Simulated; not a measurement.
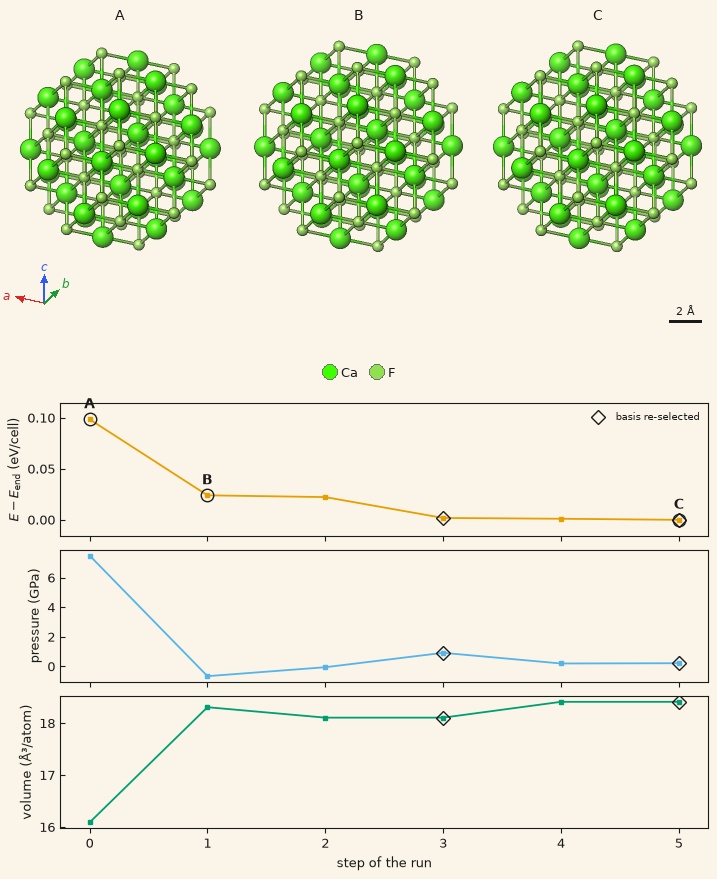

Frames of a relaxation of crystalline CaF (a generated structure, set up in Fm-3m) (coarse preliminary run), marked on the history of the run. Style: ball-and-stick. Shown: the conventional cell (4 times the calculation's cell), from a free direction. Lengths and directions refer to the drawn axes.

Method: DFT PBE, scalar-relativistic, plane waves, PAW.

Input file:
```yaml
crystal:
  lattice:
    - [0.0, 2.52452355, 2.52452355]
    - [2.52452355, 0.0, 2.52452355]
    - [2.52452355, 2.52452355, 0.0]
  atoms:
    - { symbol: Ca, position: [0.0, 0.0, 0.0] }
    - { symbol: F, position: [0.5, 0.5, 0.5] }
basis:
  ecutwfc: 420
kpoints:
  mp_grid: { grid: [6, 6, 6] }
hamiltonian:
  xc: pbe
scf:
  occupations: { method: gaussian, width: 0.1 }
  lower_state_search: "off"
output:
  forces: true
  stress: true
  eigenvalues: true
relax:
  adjacent_minimum: "off"
  f_tol: 0.04
  max_steps: 70
  cell: { stress_tol: 0.4 }
```

Command:
```bash
dft run input.yaml --threads 1 --pin off --max-ram 2560MiB --backend cpu --events-out ev --progress --plain --runs-dir out
```

Question: Describe the path.

Answer: No atom moves by more than 0.005 Å relative to the cell. Cell: a = b = c 5.049 → 5.281 Å (+4.6 %). Volume +14.4 %. Some distances before and after: Ca1–F2 2.525 → 2.641 Å. The space group stays Fm-3m (No. 225). Over 3 accepted moves (5 points after the start) the energy falls by 98.5 meV per cell of the calculation. All forces vanish by symmetry, so only the cell relaxes. The pressure goes from 7.50 to 0.22 GPa. At 2 points the geometry stayed and the basis and grid were re-selected for the new cell (energy shift of 20.5 meV per cell of the calculation at most each time). The run took 2.1 s on 1 thread of AMD EPYC 9R14 (Zen 4), on a shared host, peak memory 0.34 GiB. Energy changes below include the shifts from bases selected anew. From step 0 to 1: volume +13.8 %, energy −74.5 meV per cell of the calculation. From step 1 to 5: volume +0.6 %, energy −24.0 meV per cell of the calculation.

```csv
step,"E − E(0), meV/atom","pressure, GPa","volume, Å³/atom",note
0,0.00,7.50,16.089,
1,-37.25,-0.66,18.308,
2,-38.12,-0.05,18.107,
3,-48.35,0.92,18.107,"same geometry, new basis"
4,-48.74,0.20,18.412,
5,-49.27,0.22,18.412,"same geometry, new basis"
```
